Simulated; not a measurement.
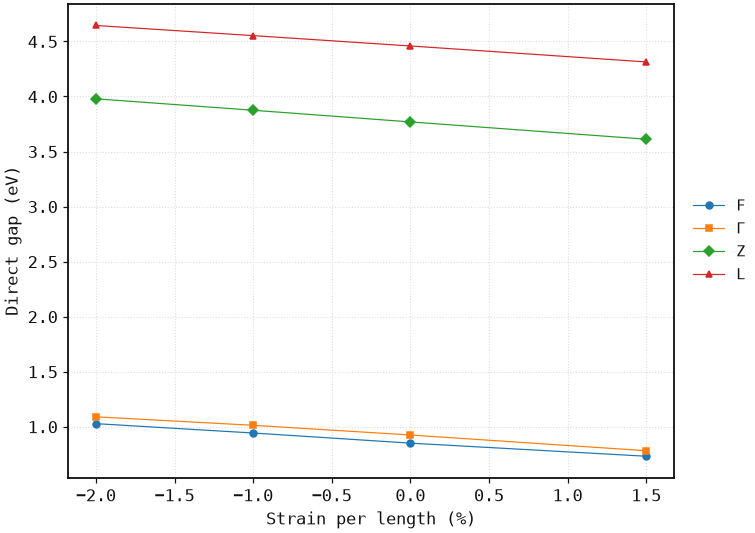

Direct gap at each named k point. The names follow the standardised cell of this lattice; in reduced coordinates of the cell that was run, F is (0.5, 0, 0.5), Z is (0.5, 0.5, 0.5) and L is (0.5, 0, 0).

System: ZnSnN$_{2}$, space group R-3m (No. 166), 4 atoms in the primitive cell, relaxed with r2SCAN; unstrained, a = 3.167 Å, c = 15.449 Å (hexagonal axes). The cell is strained biaxially in the xy plane; the length along z and the atoms are relaxed again with r2SCAN. Points keep the names and reduced coordinates of the unstrained primitive cell. Level of theory: PBE, built-in PAW set, no spin polarisation, no spin-orbit coupling, 10×10×10 k mesh, 420 eV cutoff, Fermi-Dirac smearing of 0.02 eV.

### How does each gap move from −2 % to +1.5 %?

F falls by 0.30 eV, Γ falls by 0.31 eV, Z falls by 0.37 eV and L falls by 0.33 eV.

### How fast do these gaps move with strain?

Straight lines through the points have slopes of −85 at F, −88 at Γ, −105 at Z and −95 at L (meV for each 1 % of strain).

The values:
| strain | F (eV) | Γ (eV) | Z (eV) | L (eV) |
| --- | --- | --- | --- | --- |
| −2 % | 1.03 | 1.09 | 3.98 | 4.64 |
| −1 % | 0.94 | 1.01 | 3.88 | 4.55 |
| 0 % | 0.85 | 0.92 | 3.77 | 4.46 |
| +1.5 % | 0.73 | 0.78 | 3.61 | 4.31 |

The smallest gap over all k points computed is 0.99, 0.89, 0.74 and 0.48 eV in turn; it lies up to 0.25 eV under the lowest value plotted. LDA, GGA and most meta-GGA functionals understate gaps. The cell was built by a generator and needn't be a form met in nature.

Run times: 4 timed runs behind this (PBE single point; inputs of 4 atoms) needed 1.4 to 14 s of wall time each, on 2 to 4 threads of Arm Neoverse V1 or Intel Xeon 6975P-C (Granite Rapids), where recorded. Launch command of the longest: `dft run input.yaml --threads 2 --pin off --max-ram 2211MiB --backend cpu --events-out ev --progress --plain --runs-dir out`. Some hosts were shared, and the program was a development build.
